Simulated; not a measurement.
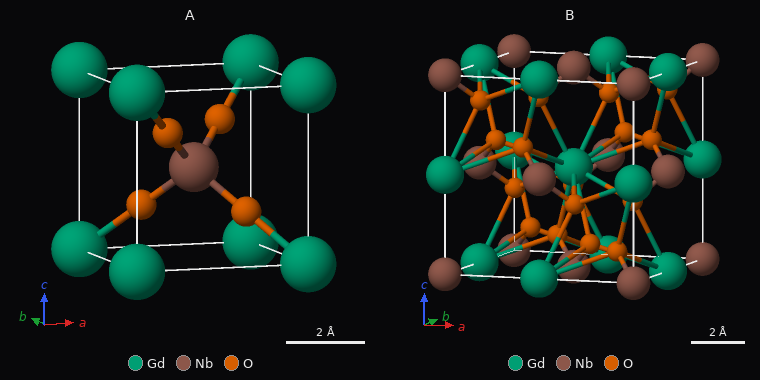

Two structures of GdNbO4, each relaxed to rest (conventional cells in solid outline, small ones repeated, not to one scale). Method: DFT PBE, scalar-relativistic, plane waves, PAW, with collinear spins.

> Describe A and B.

A: 6 atoms a cell on a primitive cubic lattice, P-43m. B: 24 atoms a cell on a face-centred cubic lattice, F-43m.

> Which has the lower energy, and by how much?

A is lower, by 1114 meV/atom at this level of theory (energies at zero smearing). Volumes: A 17.0, B 18.9 Å³/atom.

One or both may be structure types tried for this composition rather than known phases.

Timing: of two timed runs behind this (PBE cell relaxation), the shorter took 23 s of wall time and the longer 60 s, on one thread of Intel Xeon Platinum 8488C (Sapphire Rapids). Shared hosts; development build.
